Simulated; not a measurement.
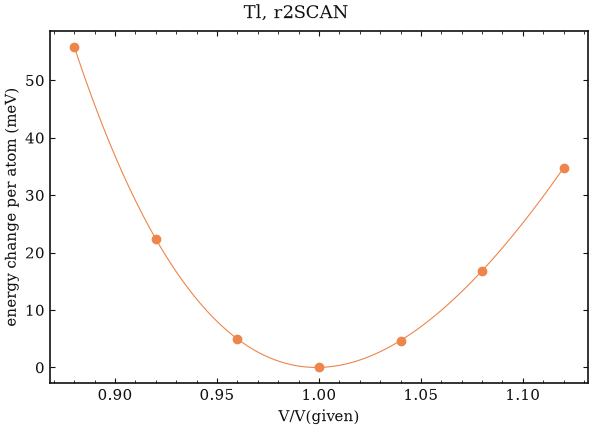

The plot gives the computed energy change per atom against V/V(given) for Tl, space group Fm-3m (No. 225).

Cell as given: a = 3.484 Å, b = 3.484 Å, c = 3.484 Å, α = 60.00°, β = 60.00°, γ = 60.00°; 1 atom.

How it was computed, with an electronic-structure code: plane-wave DFT, scalar-relativistic PAW made under PBE with cores redone for the functional, no dispersion; the given relaxed cell is scaled uniformly, energy at zero smearing counts from the unscaled cell, pressure at the given Fermi-Dirac smearing is positive in compression. Level: r2SCAN, no spin polarisation.

```json
{"setting": "wave cutoff", "value": "500 eV"}
{"setting": "smearing width", "value": "0.1 eV"}
{"setting": "k mesh", "value": "12×12×12"}
```

V(given) is 29.90 Å³/atom.

This calculation gives: equilibrium volume 29.86 Å³/atom and bulk modulus 32.3 GPa.

Now the level changes from r2SCAN to PBE, each curve being scaled from that level's own relaxed cell. The second calculation uses wave cutoff 420 eV. What happens?

The equilibrium volume rises from 29.86 to 31.15 Å³/atom (+4.3 %) and the bulk modulus falls from 32.3 to 26.9 GPa (−17 %).

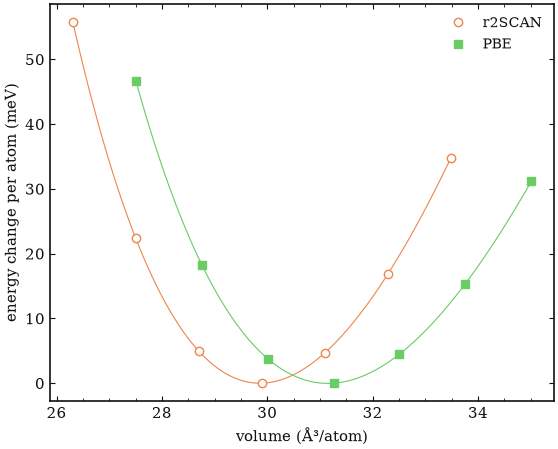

The two results together.

V0 and the bulk modulus come from third-order Birch–Murnaghan fits.

Wall-clock times: PBE equation of state (7 runs), 1.9 to 3.2 s each; r2SCAN equation of state (7 runs), 3.7 to 6.7 s each. They ran on one thread of Intel Xeon Platinum 8259CL (Skylake/Cascade Lake). Each time covers all that its run computed. The hosts were shared, so the times are rough. The program was a development build.
